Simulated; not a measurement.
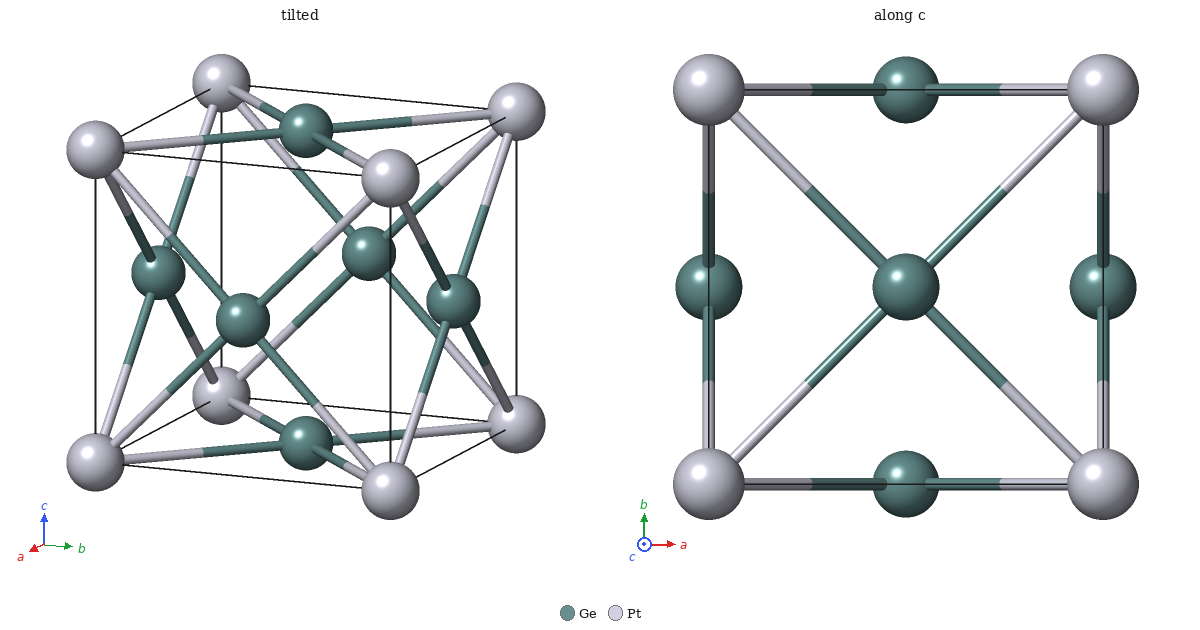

Ball-and-stick representation of a periodic structure, projected slightly off an axis and along the c axis. The parallelepiped is the conventional unit cell. Cell: a = 4.15 Å, b = 4.15 Å, c = 4.15 Å, α = 90.00°, β = 90.00°, γ = 90.00°.

The structure was taken from a structure type filled with these elements by a generator (whether the compound takes this form wasn't checked). Earlier steps of the study may have refined or changed the cell and positions. The program was used for an electronic-structure calculation on it.

### Characterise what is shown.

Formula: Ge3Pt. It belongs to space group Pm-3m (No. 221) and has a primitive cubic lattice. It adopts the structure known as Cu₃Au (L1₂) type. There are 4 atoms in the cell: 3 Ge, 1 Pt. The Ge atoms are each bonded to four Pt in a square planar arrangement at about 2.9 Å. Each Pt atom is coordinated by twelve Ge in a cuboctahedral arrangement at about 2.9 Å. The bonds build a three-dimensional framework.

Method: DFT PBE, scalar-relativistic, plane waves, PAW; a 420 eV plane-wave basis, a 12×12×12 mesh of k-points, Gaussian smearing of 0.1 eV, no spin polarisation.

### Is it conducting or gapped at this level?

No gap: in this calculation bands cross the Fermi level.

### How are the electrons shared out in a Bader analysis?

Ge +0.23 e; Pt -0.70 e.

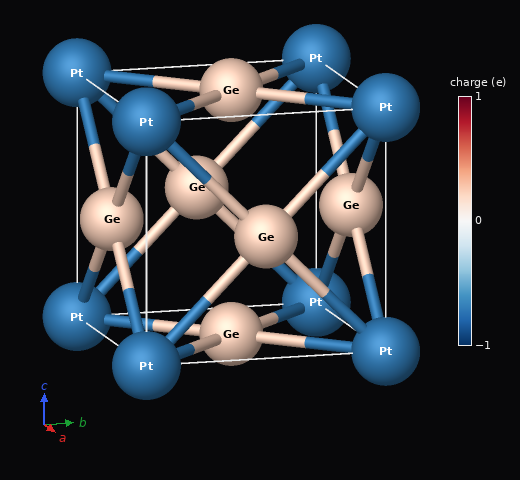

The atoms coloured by those charges. The run's cell of 4 atoms is drawn.

### Is this the optimised geometry for these settings?

Yes. All forces vanish to within 0.01 eV/Å. The pressure is 0.0 GPa, close to zero.

The PBE single point behind this (4 atoms in its input) took 1.7 min (wall time) on one thread of Intel Xeon at 2.5 GHz (Skylake/Cascade Lake), with a peak memory of 0.52 GiB. Launch command: `dft run input.yaml --threads 1 --pin off --max-ram 2560MiB --backend cpu --events-out ev --progress --plain --runs-dir out`. The host was shared with other jobs. The program was a development build.
